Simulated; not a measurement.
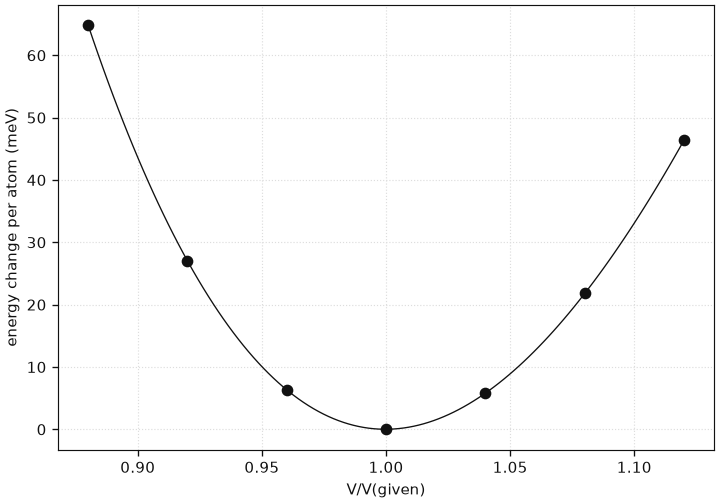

The picture above shows the energy change per atom against V/V(given).

Method: plane-wave DFT, scalar-relativistic PAW made under PBE with cores redone for the functional, no dispersion; the given relaxed cell is scaled uniformly, energy at zero smearing counts from the unscaled cell, pressure at the given Fermi-Dirac smearing is positive in compression. Level: PBEsol, no spin polarisation.

### For which of these solids was it computed?
A. Cu, P6/mmm (No. 191), 11.5 Å³/atom
B. C, Fm-3m (No. 225), 7.0 Å³/atom
C. Ta, P6_3/mmc (No. 194), 18.1 Å³/atom

B, C: energy change per atom from 0.00 meV to 64.85 meV, V0 6.995 Å³/atom, B0 173 GPa. The others give: Ta, energy change per atom from 0 meV to 202 meV, V0 18.13 Å³/atom, B0 201 GPa; Cu, energy change per atom from 0 meV to 107 meV, V0 11.52 Å³/atom, B0 161 GPa.

Time and hardware: 21 timed runs behind this (PBEsol equation of state) took 0.46 to 2.2 s of wall time each (median 1.6 s), on 2 threads (processor not recorded). The program was a development build.
